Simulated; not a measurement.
## Geometry relaxation of NbAs

- system: NbAs (F-43m, 2 atoms in the cell)
- method: DFT PBEsol, scalar-relativistic, plane waves, PAW, no spin polarisation

The structure was built on a prototype by a generator; it need not be a known phase.

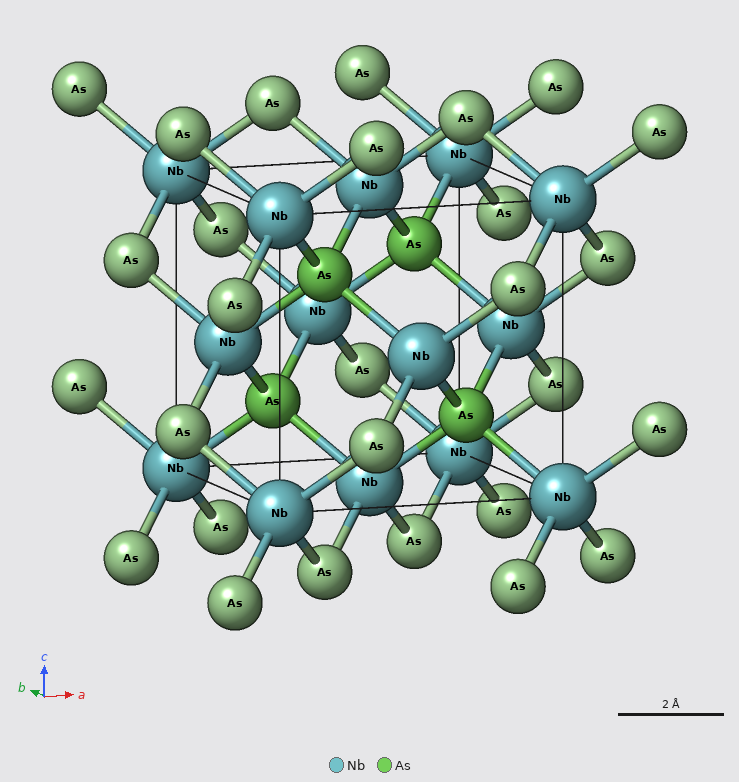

Figure 1. The structure as given in the input (ball-and-stick view of the cell 4 times as large as that of the calculation, set on its symmetry axes, seen slightly off an axis; neighbours outside the cell are drawn fainter). An atom can appear more than once, as a periodic image.

## Input
```yaml
crystal:
  lattice:
    - [0.0, 2.87518862, 2.87518862]
    - [2.87518862, 0.0, 2.87518862]
    - [2.87518862, 2.87518862, 0.0]
  atoms:
    - { symbol: Nb, position: [0.0, 0.0, 0.0] }
    - { symbol: As, position: [0.25, 0.25, 0.25] }
basis:
  ecutwfc: 420
kpoints:
  mp_grid: { grid: [12, 12, 12] }
hamiltonian:
  xc: pbesol
scf:
  occupations: { method: gaussian, width: 0.1 }
output:
  forces: true
  stress: true
  eigenvalues: true
  write_density: true
  write_potential: true
  elf: true
  volumetric_format: npy
relax:
  adjacent_minimum: "off"
  f_tol: 0.01
  max_steps: 80
  cell: { stress_tol: 0.05 }
```

Hardware: 1 thread of Oxide Virtual Turin-like (Zen 5), 32 GiB of memory available, shared host.

Launched with:
```bash
dft run input.yaml --threads 1 --pin off --max-ram 2560MiB --backend cpu --events-out ev --progress --plain --runs-dir out
```

## What the program printed
```
Engine: dft, x86_64-unknown-linux-gnu
Pseudopotentials: kind: paw
Pseudopotential: Nb, paw, valence charge 13, recommended cutoff 420 eV (normal), Nb.paw
Pseudopotential: As, paw, valence charge 15, recommended cutoff 420 eV (normal), As.paw
Functional definition: PBEsol
  exchange = pbesol_x
  correlation = pbesol_c
Crystal: 2 atoms, lattice volume = 47.537 Å³
Basis set: ecut = 420 eV, 941 PW (Γ), exchange–correlation on 60×60×60 points (8 copies of the dense FFT grid, shifted against one another)
Bands: 18, of which v1, the nominal top of the filled ones, is band 14 counted from 1 (13 counted from 0)
Symmetry: 24 space group operations
Space group: F-43m (ITA 216), of the structure as read, at distance tolerance 3.6e-5 Å
k-points: 72 of 1728 (time reversal used)
Non-local potential: Nb, projectors of the file, l = 0: 3, l = 1: 2, l = 2: 2, l = 3: 1
Non-local potential: As, projectors of the file, l = 0: 2, l = 1: 2, l = 2: 3, l = 3: 1
PAW form: soft (Blöchl's): semilocal exchange-correlation on the pseudo side does not see the compensation charge
PAW frozen core: Nb, regenerated for the run's functional, and the local potential with it (the file was generated under x = pbe(κ = 0.804, μ = 0.2195149727645171), c = pbe(β = 0.06672455060314922))
PAW frozen core: As, regenerated for the run's functional, and the local potential with it (the file was generated under x = pbe(κ = 0.804, μ = 0.2195149727645171), c = pbe(β = 0.06672455060314922))
PAW one-centre angular grid: Nb, 590 points (default); XC on 64 Gauss nodes
PAW one-centre angular grid: As, 590 points (default); XC on 64 Gauss nodes
Initial density: superposition of atomic densities (neutral atoms: chi_scale 0, normalization atom), corrected by the library's trained network
Initial wavefunctions: pseudopotential atomic-orbital guess
Functional: x = pbesol(κ = 0.804, μ = 0.12345679012345678), c = pbesol(β = 0.046)
SCF iter   1: F=—  HF=-9307.767775 eV  |F-HF|=—  |Δ(HF+E_count)|=         —  Δρ=4.80e-3  dr2=1.88e-2  ethr=1.77e-3  ⟨swp⟩=5.8  Hψ=6510  notcnv=0
preconditioner: auto → Kerker (q_TF=auto, 2.498 Å⁻¹)  [metal: Δε(μ)=0.014 eV  Ē_g=6.392 eV  σ=0.100 eV  W_gap=0.08  n_scr=14 (ndim 8)  ℏωp=17.0 eV  f_vac=0.009  D(μ)=2.49/eV (n_scr^D=14)]
SCF iter   2: F=—  HF=-9307.763268 eV  |F-HF|=—  |Δ(HF+E_count)|=   4.51e-3  Δρ=2.03e-3  dr2=3.04e-3  ethr=6.73e-5  ⟨swp⟩=1.1  Hψ=1878  notcnv=0
SCF iter   3: F=—  HF=-9307.762649 eV  |F-HF|=—  |Δ(HF+E_count)|=   6.19e-4  Δρ=6.89e-4  dr2=3.44e-4  ethr=1.09e-5  ⟨swp⟩=2.0  Hψ=1575  notcnv=0
SCF iter   4: F=—  HF=-9307.762644 eV  |F-HF|=—  |Δ(HF+E_count)|=   5.06e-6  Δρ=2.51e-4  dr2=5.58e-5  ethr=1.23e-6  ⟨swp⟩=2.3  Hψ=1852  notcnv=0
SCF iter   5: F=—  HF=-9307.762616 eV  |F-HF|=—  |Δ(HF+E_count)|=   2.87e-5  Δρ=1.54e-4  dr2=1.57e-5  ethr=1.99e-7  ⟨swp⟩=2.0  Hψ=2160  notcnv=0
SCF iter   6: F=—  HF=-9307.762622 eV  |F-HF|=—  |Δ(HF+E_count)|=   6.44e-6  Δρ=3.77e-5  dr2=8.14e-7  ethr=5.60e-8  ⟨swp⟩=2.0  Hψ=1592  notcnv=0
SCF iter   7: F=-9307.762622 eV  HF=-9307.762622 eV  |F-HF|=1.15e-8  |Δ(HF+E_count)|=   3.02e-7  Δρ=8.69e-6  dr2=5.74e-8  ethr=3.57e-10  ⟨swp⟩=6.2  Hψ=8218  notcnv=0
SCF 1 converged in 7 iterations: F = -9307.762622 eV  dr2 = 5.74e-8
  greatest PAW one-centre occupation: 0.999 electrons in one spin orbital (limit 2), on the As atom at site 1 (counted from 0), in its partial waves of l = 2
relax step   1: F+E_penalty+E_count = -9307.76262241 eV  Δ(F+E_penalty+E_count) = +0.000e0 eV  max|allowed force component| = 2.498e-16 eV/Å  Δτ_max = 0.0000 Å  P = -0.299 GPa  Ω = 47.537 Å³  (7 SCF iters, dr2 threshold 1.00e-7 eV, accepted)
Crystal: 2 atoms, lattice volume = 47.340 Å³
Initial density: handed on by an earlier stage of this run
Initial wavefunctions: those handed on with the density
iter 1 solved again at ethr=3.35e-8 eV; its pass at ethr=3.10e-3 eV (dr2=9.39e-6 eV) is discarded
SCF iter   1: F=—  HF=-9307.762755 eV  |F-HF|=—  |Δ(HF+E_count)|=         —  Δρ=1.42e-4  dr2=7.40e-6  ethr=3.35e-8  ⟨swp⟩=2.0  Hψ=7111  notcnv=0
preconditioner: auto → Kerker (q_TF=auto, 2.500 Å⁻¹)  [metal: Δε(μ)=0.010 eV  Ē_g=6.369 eV  σ=0.100 eV  W_gap=0.05  n_scr=14 (ndim 8)  ℏωp=17.1 eV  f_vac=0.005  D(μ)=2.54/eV (n_scr^D=26)]
SCF iter   2: F=—  HF=-9307.762754 eV  |F-HF|=—  |Δ(HF+E_count)|=   1.10e-6  Δρ=8.67e-5  dr2=2.99e-6  ethr=2.64e-8  ⟨swp⟩=1.0  Hψ=1296  notcnv=0
SCF iter   3: F=—  HF=-9307.762753 eV  |F-HF|=—  |Δ(HF+E_count)|=   1.81e-7  Δρ=2.03e-5  dr2=3.47e-7  ethr=1.07e-8  ⟨swp⟩=2.4  Hψ=2233  notcnv=0
SCF iter   4: F=-9307.762753 eV  HF=-9307.762753 eV  |F-HF|=1.07e-8  |Δ(HF+E_count)|=   1.26e-7  Δρ=1.03e-5  dr2=6.71e-8  ethr=7.14e-10  ⟨swp⟩=8.0  Hψ=7817  notcnv=0
SCF 2 converged in 4 iterations: F = -9307.762753 eV  dr2 = 6.71e-8
relax step   2: F+E_penalty+E_count = -9307.76275335 eV  Δ(F+E_penalty+E_count) = -1.309e-4 eV  max|allowed force component| = 1.989e-16 eV/Å  Δτ_max = 0.0000 Å  P = +0.121 GPa  Ω = 47.340 Å³  energy of the carried Pulay correction = +2.090e-5 eV  (4 SCF iters, dr2 threshold 2.00e-7 eV, accepted)
Crystal: 2 atoms, lattice volume = 47.396 Å³
iter 1 solved again at ethr=2.11e-9 eV; its pass at ethr=3.10e-3 eV (dr2=5.92e-7 eV) is discarded
SCF iter   1: F=—  HF=-9307.762769 eV  |F-HF|=—  |Δ(HF+E_count)|=         —  Δρ=4.19e-5  dr2=4.60e-7  ethr=2.11e-9  ⟨swp⟩=2.0  Hψ=7110  notcnv=0
preconditioner: auto → Kerker (q_TF=auto, 2.499 Å⁻¹)  [metal: Δε(μ)=0.010 eV  Ē_g=6.363 eV  σ=0.100 eV  W_gap=0.05  n_scr=14 (ndim 8)  ℏωp=17.1 eV  f_vac=0.005  D(μ)=2.54/eV (n_scr^D=26)]
SCF iter   2: F=—  HF=-9307.762769 eV  |F-HF|=—  |Δ(HF+E_count)|=   4.38e-7  Δρ=2.49e-5  dr2=1.64e-7  ethr=1.64e-9  ⟨swp⟩=2.0  Hψ=2104  notcnv=0
SCF iter   3: F=-9307.762769 eV  HF=-9307.762769 eV  |F-HF|=2.13e-8  |Δ(HF+E_count)|=   4.07e-9  Δρ=4.85e-6  dr2=1.50e-8  ethr=1.31e-10  ⟨swp⟩=5.3  Hψ=8026  notcnv=0
SCF 3 converged in 3 iterations: F = -9307.762769 eV  dr2 = 1.50e-8
relax step   3: F+E_penalty+E_count = -9307.76276865 eV  Δ(F+E_penalty+E_count) = -1.530e-5 eV  max|allowed force component| = 1.858e-16 eV/Å  Δτ_max = 0.0000 Å  P = -0.000 GPa  Ω = 47.396 Å³  energy of the carried Pulay correction = +1.488e-5 eV  (3 SCF iters, dr2 threshold 3.67e-8 eV, accepted)
Initial wavefunctions: pseudopotential atomic-orbital guess (no wavefunctions were taken with the density)
iter 1 solved again at ethr=3.77e-8 eV; its pass at ethr=3.10e-3 eV (dr2=1.06e-5 eV) is discarded
SCF iter   1: F=—  HF=-9307.762756 eV  |F-HF|=—  |Δ(HF+E_count)|=         —  Δρ=5.69e-6  dr2=1.77e-8  ethr=3.77e-8  ⟨swp⟩=3.3  Hψ=9745  notcnv=0
SCF iter   2: F=—  HF=-9307.762755 eV  |F-HF|=—  |Δ(HF+E_count)|=   9.77e-7  Δρ=3.19e-6  dr2=3.45e-9  ethr=6.32e-11  ⟨swp⟩=2.0  Hψ=2253  notcnv=0
SCF iter   3: F=—  HF=-9307.762755 eV  |F-HF|=—  |Δ(HF+E_count)|=  2.78e-10  Δρ=1.88e-6  dr2=1.49e-9  ethr=1.23e-11  ⟨swp⟩=1.0  Hψ=1296  notcnv=0
SCF iter   4: F=—  HF=-9307.762755 eV  |F-HF|=—  |Δ(HF+E_count)|=  1.47e-10  Δρ=3.17e-7  dr2=6.43e-11  ethr=5.33e-12  ⟨swp⟩=2.0  Hψ=1573  notcnv=0
SCF iter   5: F=-9307.762755 eV  HF=-9307.762755 eV  |F-HF|=0.00e0  |Δ(HF+E_count)|=  1.82e-11  Δρ=1.12e-7  dr2=1.02e-11  ethr=1.00e-12  ⟨swp⟩=5.5  Hψ=5201  notcnv=0
SCF 4 converged in 5 iterations: F = -9307.762755 eV  dr2 = 1.02e-11
relax step   4: F+E_penalty+E_count = -9307.76275470 eV  Δ(F+E_penalty+E_count) = +1.395e-5 eV  max|allowed force component| = 1.422e-16 eV/Å  Δτ_max = 0.0000 Å  P = -0.001 GPa  Ω = 47.396 Å³  stress off target by 6.26e-4 GPa  SCF on the basis re-selected at this cell (its energy is not comparable with the rows above)  (5 SCF iters)
```

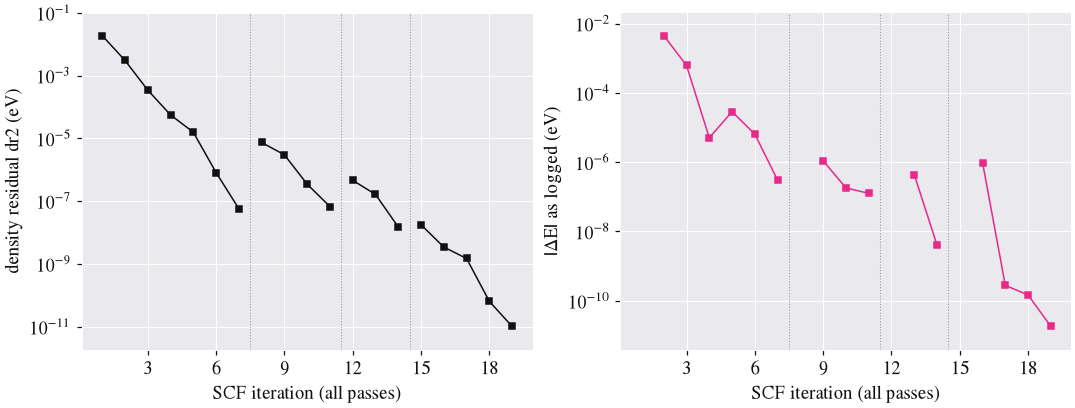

Figure 2. Convergence of the self-consistent field: density residual dr2 and size of the energy change against the SCF iteration. The dotted lines part the SCF passes of the relaxation: geometry steps, rejected trials and re-solves on a re-selected basis. The passes take 7, 4, 3 and 5 iterations.

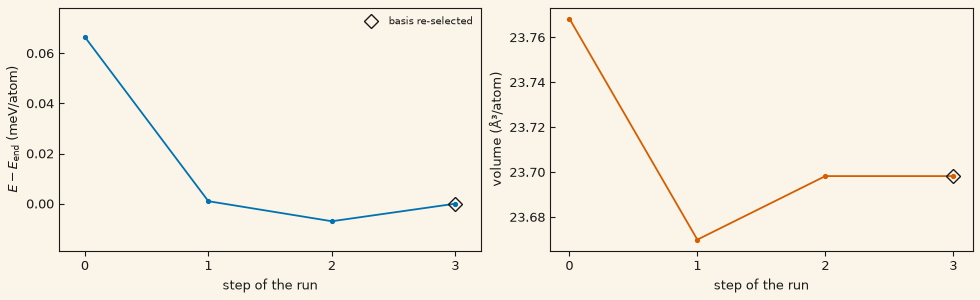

Figure 3. Progress of the relaxation, step by step (the first geometry is step 0 here and step 1 in the log). The energy falls by 0.1 meV per atom in 2 geometry steps. All forces vanish by symmetry, so only the cell relaxes. Pressure: −0.30 GPa at the start and 0.00 GPa at the end. The atoms keep their places relative to the cell (all moves are under 0.005 Å). Cell: a = b = c 5.750 → 5.745 Å (−0.1 %). Volume −0.3 %. The space group stays F-43m (No. 216). A last SCF at the same geometry on a re-selected plane-wave basis shifts the energy by +0.0 meV per atom.

```
basis re-selected at this cell: Δ(F+E_penalty+E_count) = +1.395e-5 eV, ΔP = -0.000 GPa vs the last step (what re-selecting the basis moved, of the pressure what is left beyond the Pulay correction that the steps carried, after the strain that the cell walked since its last selection, with what the two solves' SCF thresholds leave and, on support functions, any second-order correction that the steps lacked; it is no measure of the basis error at this ecutwfc). This SCF's stress stands 6.26e-4 GPa from its target on what of the cell is left free (relax.cell.stress_tol is 5.00e-2 GPa) and its largest allowed force component is 1.42e-16 eV/Å (relax.f_tol is 1.00e-2 eV/Å): within both
SCF converged after 5 iterations
Free energy (F): -9307.762755 eV
Harris-Foulkes:  -9307.762755 eV  (|F-HF|=0.00e0)
Internal energy: -9307.750045 eV  (E = F + TS)
E sigma→0 (E₀):  -9307.756400 eV
Entropy (-TS):   -0.012710 eV (-6.355 meV/atom)
Fermi energy:    10.937718 eV
--- Per-component energies (eV) ---
  E_band       = -389.427376
  E_kinetic    = 496.915876
  E_local      = -2910.353106  (includes V_loc(G=0)·N_el)
  E_nonlocal   = -544.968669
  E_hartree    = 1368.626723
  E_xc         = -251.693377
  E_vxc        = -289.836945  (∫ρ·V_xc dr)
  E_paw        = -4811.462077  (= ΣΔE_a)
  E_vpaw       = 121.561946  (= ΣTr[D̂ρ^β])
  E_aug_tail   = 0.000015  (compensation charges beyond the density's cutoff)
  E_ewald      = -2655.970566
  E_core_change = 1.155138  (= ΣΔE_core)
  E_smearing   = -0.012710  (= −TS)
  E_closure    = 0.000000  (closes the sum)
  Σ components = -9307.762755   (vs F -9307.762755, Δ=0.00e0)
--- Forces (eV/Å), atoms counted from 1 ---
  atom   1  Nb     0.00000000    -0.00000000    -0.00000000
  atom   2  As    -0.00000000     0.00000000     0.00000000
  max |Σ_I F_I| component: 2.71e-16 eV/Å
--- Stress (GPa, compression-positive) ---
       -0.000626      -0.000000      -0.000000
       -0.000000      -0.000626      -0.000000
       -0.000000      -0.000000      -0.000626
  P = ⅓ Tr σ = -0.0006 GPa (-0.006 kbar)
--- Band table (eV; the first three rows and the last of 72) ---
  k-point 0: bands = ["-44.3697", "-24.3851", "-24.3851", "-24.3851", "-24.3449", "-24.3449", "-20.4573", "-20.4573", "-20.4573", "-0.9522", "7.4007", "7.4007", "7.4007", "10.9432", "10.9432", "13.2284", "16.6376", "16.6376"]
  k-point 1: bands = ["-44.3694", "-24.3847", "-24.3847", "-24.3836", "-24.3449", "-24.3449", "-20.4642", "-20.4585", "-20.4585", "-0.8946", "7.2964", "7.4376", "7.4376", "10.9115", "10.9115", "13.4682", "16.2825", "16.6046"]
  k-point 2: bands = ["-44.3687", "-24.3837", "-24.3837", "-24.3798", "-24.3449", "-24.3449", "-20.4832", "-20.4616", "-20.4616", "-0.7343", "7.0597", "7.5341", "7.5341", "10.8564", "10.8564", "13.9649", "15.4977", "16.3882"]
  k-point 71: bands = ["-44.3646", "-24.3755", "-24.3750", "-24.3614", "-24.3460", "-24.3448", "-20.5486", "-20.5085", "-20.4982", "0.2709", "6.9402", "7.5339", "8.8722", "9.6986", "10.9435", "11.7874", "12.6704", "13.9451"]
--- Relaxed structure (3 steps of the walk, 3 accepted, 1 SCFs on fresh bases) ---
  F+E_penalty+E_count = -9307.76275470 eV   max|allowed force component| = 1.422e-16 eV/Å   (the final SCF, on the basis selected at the relaxed cell)
  cell:  # Å, volume = 47.3964 Å³
    - [2.8534083384215305e-33, 2.8723581278254118, 2.8723581278254118]
    - [2.8723581278254118, 0.0, 2.8723581278254118]
    - [2.8723581278254118, 2.8723581278254118, 5.2991869142114136e-33]
  atoms:
    - { symbol: Nb, position: [-5.0238354737590285e-34, 3.907427590701466e-34, 9.489467005989277e-34] }
    - { symbol: As, position: [0.25, 0.25, 0.25] }
```

## Trajectory as extended XYZ (Å, eV, eV/Å), 4 frames, from step=1 to step=4
```
2
Lattice="0.0000 2.8752 2.8752 2.8752 0.0000 2.8752 2.8752 2.8752 0.0000" Properties=species:S:1:pos:R:3:forces:R:3 step=1 energy=-9307.76262 pressure_GPa=-0.30
Nb    0.0000    0.0000    0.0000    0.0000   0.0000   0.0000
As    1.4376    1.4376    1.4376    0.0000   0.0000   0.0000
2
Lattice="0.0000 2.8712 2.8712 2.8712 0.0000 2.8712 2.8712 2.8712 0.0000" Properties=species:S:1:pos:R:3:forces:R:3 step=2 energy=-9307.76275 pressure_GPa=0.12
Nb    0.0000    0.0000    0.0000    0.0000   0.0000   0.0000
As    1.4356    1.4356    1.4356    0.0000   0.0000   0.0000
2
Lattice="0.0000 2.8724 2.8724 2.8724 0.0000 2.8724 2.8724 2.8724 0.0000" Properties=species:S:1:pos:R:3:forces:R:3 step=3 energy=-9307.76277 pressure_GPa=-0.00
Nb    0.0000    0.0000    0.0000    0.0000   0.0000   0.0000
As    1.4362    1.4362    1.4362    0.0000   0.0000   0.0000
2
Lattice="0.0000 2.8724 2.8724 2.8724 0.0000 2.8724 2.8724 2.8724 0.0000" Properties=species:S:1:pos:R:3:forces:R:3 step=4 energy=-9307.76275 pressure_GPa=-0.00
Nb    0.0000    0.0000    0.0000    0.0000   0.0000   0.0000
As    1.4362    1.4362    1.4362    0.0000   0.0000   0.0000
```

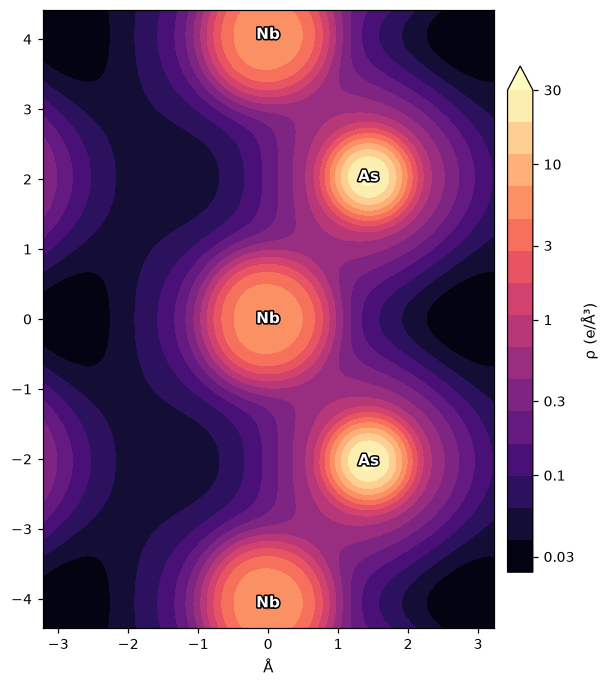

Figure 4. Valence pseudo-density on the (011) plane of the conventional cell. The section cuts through Nb and As sites. Nb–As (2.49 Å): the density is about 0.54 e/Å³ at the midpoint. Away from the nuclei the density in this plane falls to 0.02 e/Å³ at its lowest. The fields are those of the smooth PAW valence density.

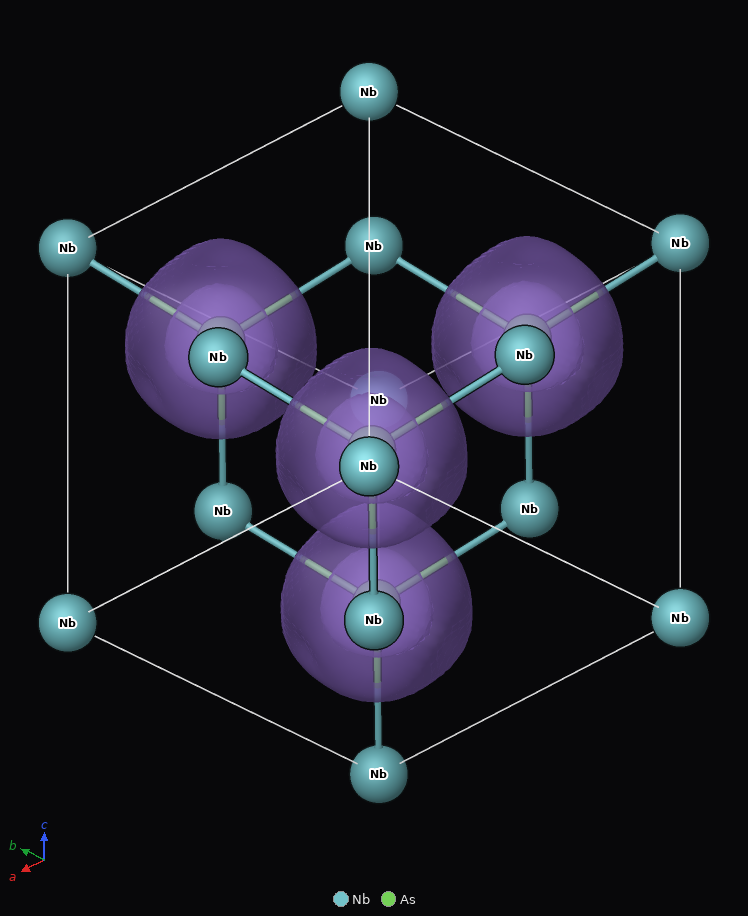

Figure 5. Isosurface of the ELF at 0.6 (purple), seen at an oblique angle. Core shells and regions of very low density are left out. Sticks mark near contacts. The outline is the cell set on symmetry axes. Along the contacts the grid gives the following. Nb–As (2.49 Å): the ELF is about 0.45 at the midpoint.

## Summary

- outcome: converged
- space group (tolerance 0.01 Å): F-43m (216)
- electrons treated: 28
- free energy: −9307.7628 eV
- Fermi energy: 10.938 eV
- gap on the k-point mesh: none (metallic)
- pressure: 0.00 GPa
- final volume: 47.40 Å³
- largest force (length of the vector) at the end: under 0.001 eV/Å
- final cell: a = 4.062 Å, b = 4.062 Å, c = 4.062 Å, α = 60.00°, β = 60.00°, γ = 60.00°
- wall time: 10 s
- peak memory: 0.45 GiB
